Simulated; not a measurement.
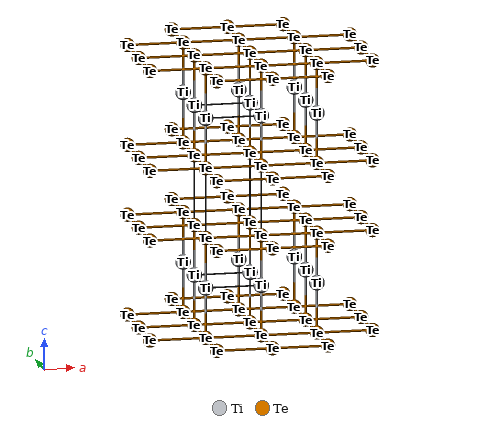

The compound is TiTe₂ (space group P4/mmm, No. 123), taken as the end point of a relaxation with DFT PBE+D3(BJ), scalar-relativistic, plane waves, PAW; the starting structure was generated, so it need not be a known form of this composition.

Bonds are taken as Te–Te below 3.4 Å and Te–Ti below 3.1 Å. Atoms with one bond or none are removed and atoms with two bonds are replaced by edges, until no such atom is left.

**What kind of net remains, and which atoms are its nodes?**

A uninodal 5-connected, two-periodic (layers) net: Te is a 5-connected node. Ti becomes part of the edges.

**How do the layers lie?**

The layers lie parallel to (001).

**How many nodes does the smallest cycle have?**

Four.

Run time: the PBE+D3(BJ) cell relaxation behind this (3 atoms in its input) took 1.7 min on one thread of Arm Neoverse V2, with a peak memory of 0.6 GiB. The host was shared, and the program was a development build.
